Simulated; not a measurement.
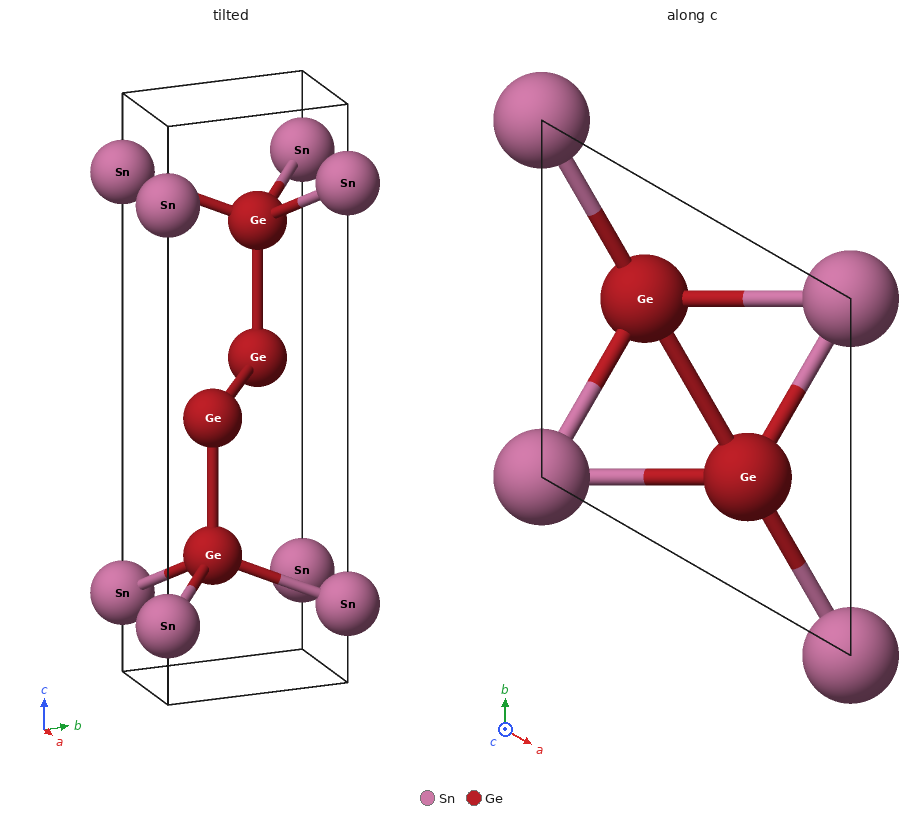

Shown here is a ball-and-stick view of the crystal, taken slightly off an axis and along the c axis. Lines trace the edges of the conventional unit cell. Cell: a = 4.29 Å, b = 4.29 Å, c = 10.53 Å, α = 90.00°, β = 90.00°, γ = 120.00°.

The structure was taken from a structure type filled with these elements by a generator (whether the compound takes this form wasn't checked). Earlier steps of the study may have refined or changed the cell and positions. It went into a calculation with the program.

> Describe the crystal.

The solid is SnGe2. The lattice is primitive hexagonal and the space group P-3m1 (No. 164). With Z = 2, the cell contains 2 Sn, 4 Ge. The coordination shell of Sn holds three Ge and one Sn in a distorted tetrahedral arrangement (about 2.7 Å to Ge, 2.9 Å to Sn). Ge takes two kinds of site: 2d with four Ge in a tetrahedral arrangement at about 2.5 to 2.6 Å; 2d with three Sn and one Ge in a distorted tetrahedral arrangement (about 2.7 Å to Sn, 2.5 Å to Ge). The bonds build a three-dimensional framework.

Level of theory and settings: DFT PBE, scalar-relativistic, plane waves, PAW, a plane-wave cutoff of 420 eV, a 12×12×4 grid in reciprocal space, Gaussian smearing of 0.1 eV, no spin polarisation.

> How large a gap does the method give, if there is one?

No gap: in this calculation bands cross the Fermi level.

> What are the atomic charges by Bader's partition?

Sn +0.24 e; Ge -0.25 to +0.02 e.

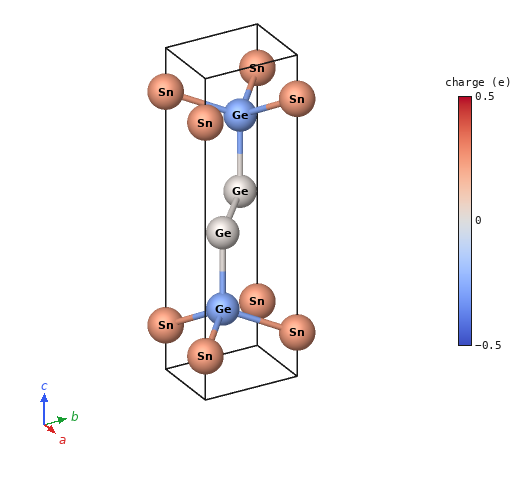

The atoms coloured by those charges. The run's cell of 6 atoms is drawn.

> Does the calculation find this structure at rest?

Yes. All forces vanish to within 0.01 eV/Å. The pressure is 0.0 GPa, close to zero.

The PBE single point behind this (6 atoms in its input) took 2.2 min on one thread of Intel Xeon Platinum 8488C (Sapphire Rapids), with a peak memory of 1 GiB. The command was `dft run input.yaml --threads 1 --pin off --max-ram 2560MiB --backend cpu --events-out ev --progress --plain --runs-dir out`. The host was shared with other jobs. The program was a development build.
